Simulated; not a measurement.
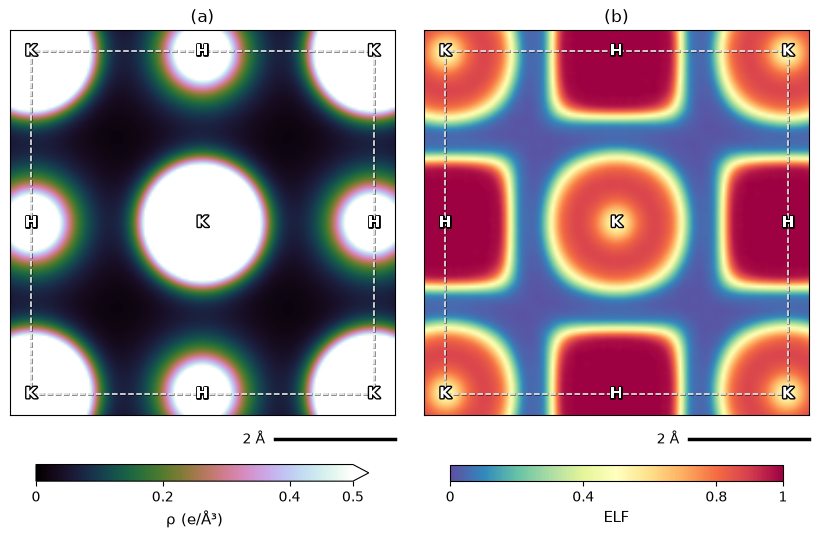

The picture shows: KH. (a) valence charge density (pseudo); (b) electron localisation function on the (010) plane of the conventional cell.

Space group Fm-3m; a structure generated by program, which may or may not match a known phase.

These are results of DFT PBE, scalar-relativistic, plane waves, PAW, not measurements.

The density is the valence pseudo-density of a PAW calculation; it isn't the true density close to the nuclei.

What does the map show?

Answer. Atoms in the plane: K and H.
K–H (2.85 Å): ρ at the midpoint is about 0.08 e/Å³; the ELF climbs to about 1 towards the hydrogen; a hydride-like H with a filled shell, bound largely ionically.
Between the atoms the lowest density in this plane is 0.02 e/Å³.
The features right at K lie inside the PAW spheres, where the map follows smoothed inner orbitals and isn't to be read closely.

Metal or insulator at this level of theory?

Answer. It is gapped, with a Kohn–Sham gap of 3.4 eV on the k-point mesh, an upper bound to the gap of this method.

The PBE cell relaxation behind this (2 atoms in its input) needed 2.9 s of wall time on one thread of Arm Neoverse V1, with a peak memory of 0.28 GiB. The host was shared, so the time is rough. The program was a development build.
